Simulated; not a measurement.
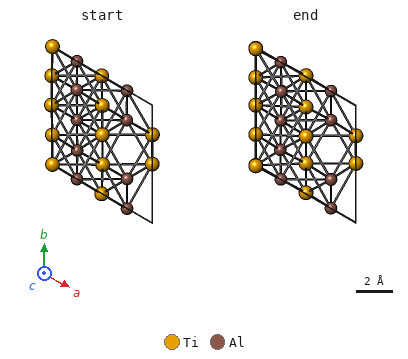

The structure of crystalline Ti$_{8}$Al$_{7}$ (a generated structure, set up in P1) (coarse preliminary run) before (left) and after (right) a relaxation, at one scale.

The picture is a ball-and-stick view of the cell of the calculation, seen along the c axis.

Case: 1 of 8 Al atoms taken out at random.

Method: DFT PBE, scalar-relativistic, plane waves, PAW. Settings: plane-wave cutoff 420 eV; k-point mesh 2 × 2 × 2; occupations gaussian; smearing width 0.1 eV; mesh shifted by (0.5, 0.5, 0.5); no spin polarisation; cell and atoms relaxed; force threshold 0.04 eV/Å; at most 50 steps.

Question: Summarise the run.

Answer: A Ti atom moves most relative to the cell: 0.087 Å along [−1 1 1]. Largest moves by element: Ti 0.087 Å, Al 0.072 Å. The volume changes by −1.9 %, with a 6.963 → 6.910 Å (−0.7 %), b 6.963 → 6.924 Å (−0.5 %), c 6.963 → 6.920 Å (−0.6 %), α 108.3° → 108.8°, β 110.1° → 109.8°, γ 110.1° → 109.8°. Some distances before and after: Al–Ti 2.886 → 2.790 Å, Ti–Ti 2.882 → 2.796 Å, Al–Al 2.857 → 2.785 Å, Al–Ti 2.869 → 2.798 Å. Within 0.06 Å the space group is P1 at the start and I4/mmm at the end; at a tighter tolerance it can be lower. Over 3 accepted moves (4 points after the start) the energy falls by 0.131 eV per cell of the calculation. Largest force component: 0.49 eV/Å at the start, 0.013 eV/Å at the end. The pressure goes from −1.56 to 0.01 GPa. The SCF was repeated once at an unchanged geometry on a basis and grid sized afresh for the cell, which shifted the energy by 1.0 meV per cell of the calculation at most.

Limits of the set-up: the k-point mesh may be coarse for a cell with partly filled bands.

Run time: the PBE cell relaxation behind this (15 atoms in its input) took 16 s of wall time on 4 threads of Arm Neoverse V2, with a peak memory of 0.67 GiB. The command was `dft run input.yaml --threads 4 --pin off --max-ram 9216MiB --backend cpu --events-out ev --progress --plain --runs-dir out`. The host was shared, and the program was a development build.
